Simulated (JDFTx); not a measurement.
# CoO: geometry relaxation (part 2 of 3)

Continued. System: CoO (2 atoms in the cell). Method: Kohn-Sham DFT of a periodic cell, RPBE, SG15-PBE-1.2, spin-polarised (JDFTx 1.7.0 (patched build)); cutoff 1360.57 eV, 3×3×3 k-mesh, Gaussian smearing of 0.05 eV, collinear spins. The structure was built on a prototype by a generator; it need not be a known phase. The settings are looser than a standard set-up, so the numbers are not reference values.

Geometry of the input (Å; fractional positions):
```
2.5705  0.0000  0.0000
0.0000  2.5705  0.0000
0.0000  0.0000  2.5705
Co 0.0000  0.0000  0.0000
O  0.5000  0.5000  0.5000
```

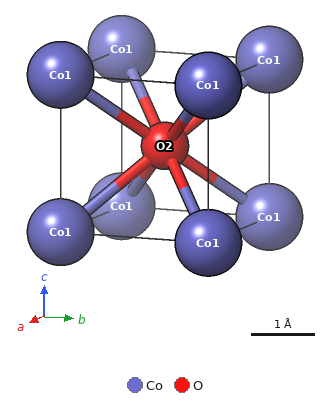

*The input geometry (ball-and-stick view of the cell of the calculation, seen slightly off an axis; atoms are numbered from 1 in the order of the input).*

What the program printed, continued:
```
-------- Electronic minimization -----------
Will mix electronic density at each iteration.
	FillingsUpdate:  mu: +0.556789131  nElectrons: 23.000000  magneticMoment: [ Abs: 2.04528  Tot: +1.99636 ]
	FillingsUpdate:  mu: +0.560276636  nElectrons: 23.000000  magneticMoment: [ Abs: 2.04901  Tot: +2.00000 ]
SCF: Cycle:  0   F: -151.458680758972662   dF: +4.720e-05   |Residual|: 1.950e-02   |deigs|: 4.491e-06
	FillingsUpdate:  mu: +0.557195919  nElectrons: 23.000000  magneticMoment: [ Abs: 2.04929  Tot: +2.00000 ]
SCF: Cycle:  1   F: -151.458706872941917   dF: -2.611e-05   |Residual|: 3.249e-02   |deigs|: 3.424e-03
	FillingsUpdate:  mu: +0.557393018  nElectrons: 23.000000  magneticMoment: [ Abs: 2.04902  Tot: +2.00000 ]
[... 96 further cycles ...]
SCF: Cycle: 98   F: -151.458795312318671   dF: -4.681e-05   |Residual|: 9.211e-03   |deigs|: 5.149e-04
	FillingsUpdate:  mu: +0.558025252  nElectrons: 23.000000  magneticMoment: [ Abs: 2.04765  Tot: +2.00000 ]
SCF: Cycle: 99   F: -151.458923992672936   dF: -1.287e-04   |Residual|: 2.223e-02   |deigs|: 5.396e-04
SCF: None of the convergence criteria satisfied after 100 iterations.

WARNING: filled levels still moved by 6.1e-04 Eh in the last cycle and may be farther than that from their end: converge the SCF further.
Setting wave functions to eigenvectors of Hamiltonian
# Lattice vectors:
R =
[      4.98852            0            0  ]
[            0      4.98852            0  ]
[            0            0      4.98852  ]
unit cell volume = 124.141

# Strain tensor in Cartesian coordinates:
[     0.026953            0            0  ]
[            0     0.026953            0  ]
[            0            0     0.026953  ]

# Stress tensor in Cartesian coordinates [Eh/a0^3]:
[  4.15554e-05            0            0  ]
[            0  4.15554e-05            0  ]
[            0            0  4.15554e-05  ]

# Ionic positions in lattice coordinates:
ion Co   0.000000000000000   0.000000000000000   0.000000000000000 1
ion O   0.500000000000000   0.500000000000000   0.500000000000000 1

# Forces in Cartesian coordinates:
force Co  -0.000000000000000  -0.000000000000000  -0.000000000000000 1
force O  -0.000000000000000  -0.000000000000000  -0.000000000000000 1

# Energy components:
   Eewald =     -108.8215749007373461
       EH =       38.1911002334048959
     Eloc =      -86.0944632517544619
      Enl =      -46.9687522132461481
      Exc =      -17.3460705397519881
       KE =       69.5818038272198152
-------------------------------------
     Etot =     -151.4579568448652367
       TS =        0.0009671478076953
-------------------------------------
        F =     -151.4589239926729363

LatticeMinimize: Iter:   2  F: -151.458923992672936  |grad|_K:  1.839e-03  alpha:  1.000e+00  linmin: -1.000e+00

-------- Electronic minimization -----------
Will mix electronic density at each iteration.
	FillingsUpdate:  mu: +0.558025252  nElectrons: 23.000000  magneticMoment: [ Abs: 2.04633  Tot: +1.99831 ]
	FillingsUpdate:  mu: +0.559043837  nElectrons: 23.000000  magneticMoment: [ Abs: 2.04806  Tot: +2.00000 ]
SCF: Cycle:  0   F: -151.459045924164428   dF: -1.228e-04   |Residual|: 2.539e-02   |deigs|: 1.047e-06
	FillingsUpdate:  mu: +0.559388220  nElectrons: 23.000000  magneticMoment: [ Abs: 2.04697  Tot: +2.00000 ]
SCF: Cycle:  1   F: -151.458964647934891   dF: +8.128e-05   |Residual|: 1.917e-02   |deigs|: 1.031e-03
	FillingsUpdate:  mu: +0.558058061  nElectrons: 23.000000  magneticMoment: [ Abs: 2.04626  Tot: +2.00000 ]
[... 8 further cycles ...]
SCF: Cycle: 10   F: -151.459182902551873   dF: -3.692e-11   |Residual|: 1.838e-06   |deigs|: 2.401e-07
	FillingsUpdate:  mu: +0.558819394  nElectrons: 23.000000  magneticMoment: [ Abs: 2.04412  Tot: +2.00000 ]
SCF: Cycle: 11   F: -151.459182902572309   dF: -2.044e-11   |Residual|: 3.547e-07   |deigs|: 9.999e-08
SCF: Converged (|Delta E|<1.000000e-10 for 2 iters).

Setting wave functions to eigenvectors of Hamiltonian
LatticeMinimize: 	Wolfe criterion not satisfied: alpha: 1  (E-E0)/|gdotd0|: -59.441  gdotd/gdotd0: 2.62581 (taking cubic step)

-------- Electronic minimization -----------
Will mix electronic density at each iteration.
	FillingsUpdate:  mu: +0.558819394  nElectrons: 23.000000  magneticMoment: [ Abs: 2.04411  Tot: +1.99999 ]
	FillingsUpdate:  mu: +0.558832263  nElectrons: 23.000000  magneticMoment: [ Abs: 2.04412  Tot: +2.00000 ]
SCF: Cycle:  0   F: -151.459182987373168   dF: +8.288e-10   |Residual|: 2.595e-05   |deigs|: 0.000e+00
	FillingsUpdate:  mu: +0.558825458  nElectrons: 23.000000  magneticMoment: [ Abs: 2.04412  Tot: +2.00000 ]
SCF: Cycle:  1   F: -151.459182985774902   dF: +1.598e-09   |Residual|: 4.993e-05   |deigs|: 7.830e-06
	FillingsUpdate:  mu: +0.558826471  nElectrons: 23.000000  magneticMoment: [ Abs: 2.04412  Tot: +2.00000 ]
[... 8 further cycles ...]
SCF: Cycle: 10   F: -151.459182989145688   dF: -3.126e-13   |Residual|: 1.520e-07   |deigs|: 6.231e-08
	FillingsUpdate:  mu: +0.558824370  nElectrons: 23.000000  magneticMoment: [ Abs: 2.04412  Tot: +2.00000 ]
SCF: Cycle: 11   F: -151.459182989162002   dF: -1.631e-11   |Residual|: 3.204e-08   |deigs|: 1.864e-08
SCF: Converged (|Delta E|<1.000000e-10 for 2 iters).

Setting wave functions to eigenvectors of Hamiltonian
LatticeMinimize: 	Wolfe criterion not satisfied: alpha: 1.00757  (E-E0)/|gdotd0|: -59.4608  gdotd/gdotd0: 2.62548 (taking cubic step)

-------- Electronic minimization -----------
Will mix electronic density at each iteration.
	FillingsUpdate:  mu: +0.558824370  nElectrons: 23.000000  magneticMoment: [ Abs: 2.04409  Tot: +1.99997 ]
	FillingsUpdate:  mu: +0.558850053  nElectrons: 23.000000  magneticMoment: [ Abs: 2.04412  Tot: +2.00000 ]
SCF: Cycle:  0   F: -151.459183155162918   dF: +3.295e-09   |Residual|: 5.163e-05   |deigs|: 0.000e+00
	FillingsUpdate:  mu: +0.558836505  nElectrons: 23.000000  magneticMoment: [ Abs: 2.04412  Tot: +2.00000 ]
SCF: Cycle:  1   F: -151.459183148847842   dF: +6.315e-09   |Residual|: 9.939e-05   |deigs|: 1.558e-05
	FillingsUpdate:  mu: +0.558838513  nElectrons: 23.000000  magneticMoment: [ Abs: 2.04412  Tot: +2.00000 ]
[... 4 further cycles ...]
SCF: Cycle:  6   F: -151.459183162203345   dF: -5.269e-11   |Residual|: 1.114e-05   |deigs|: 6.355e-07
	FillingsUpdate:  mu: +0.558835117  nElectrons: 23.000000  magneticMoment: [ Abs: 2.04412  Tot: +2.00000 ]
SCF: Cycle:  7   F: -151.459183162222473   dF: -1.913e-11   |Residual|: 8.671e-06   |deigs|: 2.337e-07
SCF: Converged (|Delta E|<1.000000e-10 for 2 iters).

Setting wave functions to eigenvectors of Hamiltonian
LatticeMinimize: 	Wolfe criterion not satisfied: alpha: 1.02272  (E-E0)/|gdotd0|: -59.5006  gdotd/gdotd0: 2.61786 (taking cubic step)

-------- Electronic minimization -----------
Will mix electronic density at each iteration.
	FillingsUpdate:  mu: +0.558835117  nElectrons: 23.000000  magneticMoment: [ Abs: 2.04406  Tot: +1.99995 ]
	FillingsUpdate:  mu: +0.558883697  nElectrons: 23.000000  magneticMoment: [ Abs: 2.04412  Tot: +2.00000 ]
SCF: Cycle:  0   F: -151.459183478964917   dF: +1.488e-08   |Residual|: 1.684e-04   |deigs|: 7.190e-10
	FillingsUpdate:  mu: +0.558846960  nElectrons: 23.000000  magneticMoment: [ Abs: 2.04413  Tot: +2.00000 ]
SCF: Cycle:  1   F: -151.459183424809993   dF: +5.415e-08   |Residual|: 2.160e-04   |deigs|: 4.238e-05
	FillingsUpdate:  mu: +0.558858845  nElectrons: 23.000000  magneticMoment: [ Abs: 2.04412  Tot: +2.00000 ]
[... 2 further cycles ...]
SCF: Cycle:  4   F: -151.459183508140057   dF: -6.395e-11   |Residual|: 3.300e-06   |deigs|: 1.480e-06
	FillingsUpdate:  mu: +0.558854552  nElectrons: 23.000000  magneticMoment: [ Abs: 2.04411  Tot: +2.00000 ]
SCF: Cycle:  5   F: -151.459183508162397   dF: -2.234e-11   |Residual|: 8.354e-07   |deigs|: 4.260e-07
SCF: Converged (|Delta E|<1.000000e-10 for 2 iters).

Setting wave functions to eigenvectors of Hamiltonian
LatticeMinimize: 	Wolfe criterion not satisfied: alpha: 1.05301  (E-E0)/|gdotd0|: -59.58  gdotd/gdotd0: 2.61962 (taking cubic step)

-------- Electronic minimization -----------
Will mix electronic density at each iteration.
	FillingsUpdate:  mu: +0.558854552  nElectrons: 23.000000  magneticMoment: [ Abs: 2.04401  Tot: +1.99990 ]
	FillingsUpdate:  mu: +0.558957014  nElectrons: 23.000000  magneticMoment: [ Abs: 2.04411  Tot: +2.00000 ]
SCF: Cycle:  0   F: -151.459184053340380   dF: +8.397e-08   |Residual|: 3.925e-04   |deigs|: 3.385e-09
	FillingsUpdate:  mu: +0.558869617  nElectrons: 23.000000  magneticMoment: [ Abs: 2.04414  Tot: +2.00000 ]
SCF: Cycle:  1   F: -151.459183825271055   dF: +2.281e-07   |Residual|: 4.474e-04   |deigs|: 9.854e-05
	FillingsUpdate:  mu: +0.558901021  nElectrons: 23.000000  magneticMoment: [ Abs: 2.04411  Tot: +2.00000 ]
[... 3 further cycles ...]
SCF: Cycle:  5   F: -151.459184198650263   dF: -3.098e-11   |Residual|: 1.776e-06   |deigs|: 6.451e-07
	FillingsUpdate:  mu: +0.558894484  nElectrons: 23.000000  magneticMoment: [ Abs: 2.04410  Tot: +2.00000 ]
SCF: Cycle:  6   F: -151.459184198666804   dF: -1.654e-11   |Residual|: 1.320e-06   |deigs|: 1.337e-07
SCF: Converged (|Delta E|<1.000000e-10 for 2 iters).

Setting wave functions to eigenvectors of Hamiltonian
# Lattice vectors:
R =
[      4.98695            0            0  ]
[            0      4.98695            0  ]
[            0            0      4.98695  ]
unit cell volume = 124.024

# Strain tensor in Cartesian coordinates:
[    0.0266311            0            0  ]
[            0    0.0266311            0  ]
[            0            0    0.0266311  ]

# Stress tensor in Cartesian coordinates [Eh/a0^3]:
[  0.000108779            0            0  ]
[            0  0.000108779            0  ]
[            0            0  0.000108779  ]

# Ionic positions in lattice coordinates:
ion Co   0.000000000000000   0.000000000000000   0.000000000000000 1
ion O   0.500000000000000   0.500000000000000   0.500000000000000 1

# Forces in Cartesian coordinates:
force Co  -0.000000000000000  -0.000000000000000  -0.000000000000000 1
force O   0.000000000000000   0.000000000000000  -0.000000000000000 1

# Energy components:
   Eewald =     -108.8556911795660795
       EH =       38.1785402928798732
     Eloc =      -86.0459734504119353
      Enl =      -46.9788417621362413
      Exc =      -17.3495790090488455
       KE =       69.5933272990152574
-------------------------------------
     Etot =     -151.4582178092679783
       TS =        0.0009663893988143
-------------------------------------
        F =     -151.4591841986668044

LatticeMinimize: Iter:   3  F: -151.459184198666804  |grad|_K:  4.810e-03  alpha:  1.114e+00  linmin: -1.000e+00
LatticeMinimize: 	Bad step direction: g.d > 0.
LatticeMinimize: 	Undoing step.

-------- Electronic minimization -----------
Will mix electronic density at each iteration.
	FillingsUpdate:  mu: +0.558894484  nElectrons: 23.000000  magneticMoment: [ Abs: 2.04410  Tot: +2.00000 ]
	FillingsUpdate:  mu: +0.558894973  nElectrons: 23.000000  magneticMoment: [ Abs: 2.04410  Tot: +2.00000 ]
SCF: Cycle:  0   F: -151.459184198618885   dF: +4.792e-11   |Residual|: 3.705e-06   |deigs|: 0.000e+00
	FillingsUpdate:  mu: +0.558894252  nElectrons: 23.000000  magneticMoment: [ Abs: 2.04411  Tot: +2.00000 ]
SCF: Cycle:  1   F: -151.459184198560934   dF: +5.795e-11   |Residual|: 7.020e-06   |deigs|: 9.956e-07
	FillingsUpdate:  mu: +0.558894648  nElectrons: 23.000000  magneticMoment: [ Abs: 2.04411  Tot: +2.00000 ]
SCF: Cycle:  2   F: -151.459184198655180   dF: -9.425e-11   |Residual|: 1.960e-07   |deigs|: 5.961e-07
	FillingsUpdate:  mu: +0.558894622  nElectrons: 23.000000  magneticMoment: [ Abs: 2.04411  Tot: +2.00000 ]
SCF: Cycle:  3   F: -151.459184198658136   dF: -2.956e-12   |Residual|: 6.755e-08   |deigs|: 2.552e-08
SCF: Converged (|Delta E|<1.000000e-10 for 2 iters).

Setting wave functions to eigenvectors of Hamiltonian
LatticeMinimize: 	Step failed: resetting history.
# Lattice vectors:
R =
[      4.98695            0            0  ]
[            0      4.98695            0  ]
[            0            0      4.98695  ]
unit cell volume = 124.024

# Strain tensor in Cartesian coordinates:
[    0.0266311            0            0  ]
[            0    0.0266311            0  ]
[            0            0    0.0266311  ]

# Stress tensor in Cartesian coordinates [Eh/a0^3]:
[  0.000108711            0            0  ]
[            0  0.000108711            0  ]
[            0            0  0.000108711  ]

# Ionic positions in lattice coordinates:
ion Co   0.000000000000000   0.000000000000000   0.000000000000000 1
ion O   0.500000000000000   0.500000000000000   0.500000000000000 1

# Forces in Cartesian coordinates:
force Co   0.000000000000000  -0.000000000000000  -0.000000000000000 1
force O  -0.000000000000000   0.000000000000000   0.000000000000000 1

# Energy components:
   Eewald =     -108.8556911795660795
       EH =       38.1785321009449063
     Eloc =      -86.0459650297302829
      Enl =      -46.9788365088600912
      Exc =      -17.3495781362419628
       KE =       69.5933209441784015
-------------------------------------
     Etot =     -151.4582178092751121
       TS =        0.0009663893830099
-------------------------------------
        F =     -151.4591841986581358

LatticeMinimize: Iter:   4  F: -151.459184198658136  |grad|_K:  4.808e-03

-------- Electronic minimization -----------
Will mix electronic density at each iteration.
	FillingsUpdate:  mu: +0.558894622  nElectrons: 23.000000  magneticMoment: [ Abs: 2.04060  Tot: +1.99657 ]
	FillingsUpdate:  mu: +0.562338916  nElectrons: 23.000000  magneticMoment: [ Abs: 2.04411  Tot: +2.00000 ]
SCF: Cycle:  0   F: -151.459044215720070   dF: +9.299e-05   |Residual|: 1.318e-02   |deigs|: 3.999e-06
	FillingsUpdate:  mu: +0.559383851  nElectrons: 23.000000  magneticMoment: [ Abs: 2.04503  Tot: +2.00000 ]
SCF: Cycle:  1   F: -151.458773592794245   dF: +2.706e-04   |Residual|: 1.514e-02   |deigs|: 3.333e-03
	FillingsUpdate:  mu: +0.560462336  nElectrons: 23.000000  magneticMoment: [ Abs: 2.04396  Tot: +2.00000 ]
[... 9 further cycles ...]
SCF: Cycle: 11   F: -151.459206363329542   dF: -1.680e-11   |Residual|: 2.907e-07   |deigs|: 1.150e-07
	FillingsUpdate:  mu: +0.560240791  nElectrons: 23.000000  magneticMoment: [ Abs: 2.04387  Tot: +2.00000 ]
SCF: Cycle: 12   F: -151.459206363336563   dF: -7.020e-12   |Residual|: 8.089e-08   |deigs|: 2.012e-08
SCF: Converged (|Delta E|<1.000000e-10 for 2 iters).

Setting wave functions to eigenvectors of Hamiltonian
LatticeMinimize: 	Wolfe criterion not satisfied: alpha: 1  (E-E0)/|gdotd0|: -0.959003  gdotd/gdotd0: 0.917362 (taking cubic step)

-------- Electronic minimization -----------
Will mix electronic density at each iteration.
	FillingsUpdate:  mu: +0.560240791  nElectrons: 23.000000  magneticMoment: [ Abs: 2.03687  Tot: +1.99315 ]
	FillingsUpdate:  mu: +0.567138113  nElectrons: 23.000000  magneticMoment: [ Abs: 2.04387  Tot: +2.00000 ]
SCF: Cycle:  0   F: -151.458613533437472   dF: +3.545e-04   |Residual|: 2.621e-02   |deigs|: 1.601e-05
	FillingsUpdate:  mu: +0.561301324  nElectrons: 23.000000  magneticMoment: [ Abs: 2.04570  Tot: +2.00000 ]
SCF: Cycle:  1   F: -151.457572142293543   dF: +1.041e-03   |Residual|: 2.972e-02   |deigs|: 6.593e-03
	FillingsUpdate:  mu: +0.563415209  nElectrons: 23.000000  magneticMoment: [ Abs: 2.04358  Tot: +2.00000 ]
[... 7 further cycles ...]
SCF: Cycle:  9   F: -151.459244956113224   dF: -5.292e-11   |Residual|: 2.878e-06   |deigs|: 2.319e-07
	FillingsUpdate:  mu: +0.562941692  nElectrons: 23.000000  magneticMoment: [ Abs: 2.04341  Tot: +2.00000 ]
SCF: Cycle: 10   F: -151.459244956133915   dF: -2.069e-11   |Residual|: 1.488e-06   |deigs|: 1.313e-07
SCF: Converged (|Delta E|<1.000000e-10 for 2 iters).

Setting wave functions to eigenvectors of Hamiltonian
# Lattice vectors:
R =
[      4.97841            0            0  ]
[            0      4.97841            0  ]
[            0            0      4.97841  ]
unit cell volume = 123.388

# Strain tensor in Cartesian coordinates:
[     0.024872            0            0  ]
[            0     0.024872            0  ]
[            0            0     0.024872  ]

# Stress tensor in Cartesian coordinates [Eh/a0^3]:
[  8.21662e-05            0            0  ]
[            0  8.21662e-05            0  ]
[            0            0  8.21662e-05  ]
```

Cost: the RPBE cell relaxation behind this (2 atoms in its input) took 4.4 min of wall time on one thread of Arm Neoverse V1. The command was `jdftx -c 1 -i CoO.in -o CoO.out`. The host was shared, so the time is rough.
